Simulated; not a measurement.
**Al: 5 runs along one coordinate**

System: Al (4 atoms in the cell).
Method: DFT, BLYP, plane waves (420 eV) with PAW, scalar-relativistic, no spin polarisation.

The 5 runs differ only in the geometry, by an even scaling of the cell at fixed fractional positions.

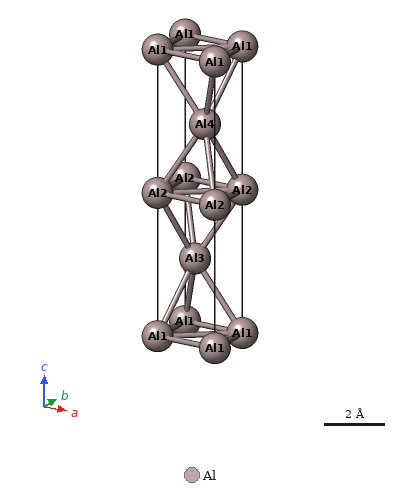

Figure 1. The structure of run 3 (ball-and-stick view of the cell of the calculation, seen slightly off an axis; atoms are numbered from 1 in the order of the input).

## Input of run 3
```yaml
crystal:
  lattice:
    - [2.88252784, 0.0, 0.0]
    - [-1.44126392, 2.4963423366, 0.0]
    - [0.0, 0.0, 9.7331078227]
  atoms:
    - { symbol: Al, position: [0.0, 1.0, 1.0] }
    - { symbol: Al, position: [0.0, 1.0, 0.5] }
    - { symbol: Al, position: [0.3333333333, 0.6666666667, 0.25] }
    - { symbol: Al, position: [0.6666666667, 0.3333333333, 0.75] }
hamiltonian:
  xc: blyp
  pseudopotentials:
    kind: paw
    paw:
      Al: "pseudopotentials/Al.paw"
basis:
  ecutwfc: 420
  fft_grid_basis: typed
kpoints:
  mp_grid: { grid: [14, 14, 4], shift: [0, 0, 0] }
magnetization:
  spin_polarized: false
scf:
  occupations: { method: fermi_dirac, width: 0.1 }
  lower_state_search: "off"
output:
  stress: true
```

Run 4 differs from it as follows:
```diff
-    - [2.88252784, 0.0, 0.0]
-    - [-1.44126392, 2.4963423366, 0.0]
-    - [0.0, 0.0, 9.7331078227]
+    - [2.9204601879, 0.0, 0.0]
+    - [-1.4602300939, 2.5291927135, 0.0]
+    - [0.0, 0.0, 9.861189719]
```

## Results, with one run withheld

| run | volume per atom (Å³) | free energy per atom, from the lowest run given (meV) | pressure (GPa) |
| --- | --- | --- | --- |
| 1 | 15.408 | 57.10 | 9.86 |
| 2 | 16.109 | 23.34 | 5.76 |
| 3 | 17.509 | 0.00 | 0.06 |
| 4 | 18.210 | ? | ? |
| 5 | 18.910 | 15.66 | −3.33 |

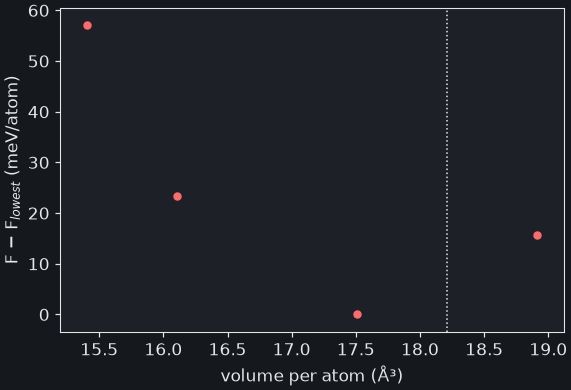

Figure 2. Free energy per atom of the runs given; the dotted line marks run 4.

What should run 4 give?

A quadratic polynomial in V^(−2/3) (the Birch–Murnaghan form), fitted to the 4 runs given, misses them by at most 0.44 meV per atom. With x = V^(−2/3) − 0.15187 Å⁻², it reads F = 4.2821 + 2421.9 x + 3.1581e+05 x² (meV per atom). At run 4 it gives 3.64 meV per atom, and the run itself gives 4.15. The slope of the fit gives a pressure −dF/dV of −1.91 GPa there, and the run prints −1.87 GPa. The fit has its minimum at 17.557 Å³ per atom, where V d²F/dV² gives 56.1 GPa. Cell shape and fractional positions are held, so this is the stiffness under even scaling; the relaxed bulk modulus wasn't computed.

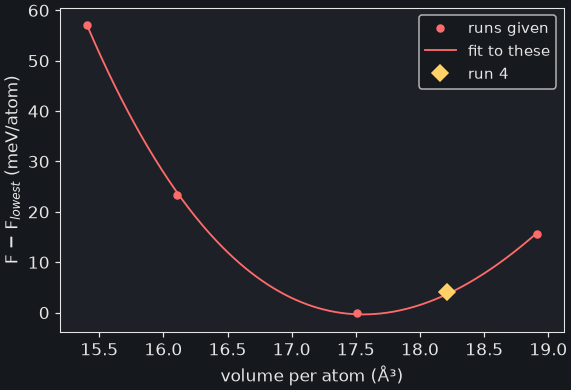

Figure 3. The fit and the withheld run.

## Output, shortened to warnings, some set-up lines, iterations and results (run 4)
```
Basis set: ecut = 420 eV, 1413 PW (Γ), exchange–correlation on 40×40×144 points (8 copies of the dense FFT grid, shifted against one another)
Symmetry: 24 space group operations
k-points: 72 of 784
Initial density: superposition of atomic densities (neutral atoms: chi_scale 0, normalization atom), corrected by the library's trained network
[...]
SCF iter   1: F=—  HF=-2161.971359 eV  |F-HF|=—  |Δ(HF+E_count)|=         —  Δρ=4.96e-3  dr2=2.17e-2  ethr=1.77e-3  ⟨swp⟩=6.8  Hψ=13335  notcnv=0  defer=11
SCF iter   2: F=—  HF=-2161.969384 eV  |F-HF|=—  |Δ(HF+E_count)|=   1.97e-3  Δρ=3.29e-3  dr2=9.82e-3  ethr=1.81e-4  ⟨swp⟩=1.0  Hψ=1586  notcnv=0  defer=18
SCF iter   3: F=—  HF=-2161.968469 eV  |F-HF|=—  |Δ(HF+E_count)|=   9.15e-4  Δρ=2.09e-4  dr2=3.44e-5  ethr=8.18e-5  ⟨swp⟩=1.0  Hψ=921  notcnv=0  defer=18
SCF iter   4: F=—  HF=-2161.968459 eV  |F-HF|=—  |Δ(HF+E_count)|=   9.98e-6  Δρ=4.93e-5  dr2=7.80e-6  ethr=2.87e-7  ⟨swp⟩=2.4  Hψ=1360  notcnv=0  defer=18
SCF iter   5: F=—  HF=-2161.968457 eV  |F-HF|=—  |Δ(HF+E_count)|=   1.64e-6  Δρ=1.55e-5  dr2=5.76e-7  ethr=6.50e-8  ⟨swp⟩=2.1  Hψ=1167  notcnv=0  defer=18
SCF iter   6: F=-2161.968457 eV  HF=-2161.968457 eV  |F-HF|=9.16e-9  |Δ(HF+E_count)|=   3.97e-8  Δρ=4.14e-6  dr2=1.37e-8  ethr=8.33e-10  ⟨swp⟩=4.0  Hψ=2557  notcnv=0
SCF 1 converged in 6 iterations: F = -2161.968457 eV  dr2 = 1.37e-8
SCF converged after 6 iterations
Free energy (F): -2161.968457 eV
Harris-Foulkes:  -2161.968457 eV  (|F-HF|=9.16e-9)
Internal energy: -2161.909531 eV  (E = F + TS)
E sigma→0 (E₀):  -2161.938994 eV
Entropy (-TS):   -0.058926 eV (-14.731 meV/atom)
Fermi energy:    7.430473 eV
--- Per-component energies (eV) ---
  E_band       = 39.230693
  E_kinetic    = 85.766823
  E_local      = 30.534786  (includes V_loc(G=0)·N_el)
  E_nonlocal   = 44.159211
  E_hartree    = 0.465971
  E_xc         = -151.435681
  E_vxc        = -106.447179  (∫ρ·V_xc dr)
  E_paw        = -1886.945138  (= ΣΔE_a)
  E_vpaw       = -15.714917  (= ΣTr[D̂ρ^β])
  E_aug_tail   = -0.000010  (compensation charges beyond the density's cutoff)
  E_ewald      = -284.503762
  E_core_change = 0.048269  (= ΣΔE_core)
  E_smearing   = -0.058926  (= −TS)
  E_closure    = -0.000000  (closes the sum)
  Σ components = -2161.968457   (vs F -2161.968457, Δ=0.00e0)
--- Stress (GPa, compression-positive) ---
       -2.183561       0.000000       0.000000
        0.000000      -2.183561       0.000000
        0.000000       0.000000      -1.235430
  P = ⅓ Tr σ = -1.8675 GPa (-18.675 kbar)
```

Timing: 5 timed runs behind this (BLYP equation of state; inputs of 4 atoms) needed 3.1 to 4.2 s of wall time each (median 3.7 s), on 2 threads of Arm Neoverse N1. The hosts were shared with other jobs. The program was a development build.
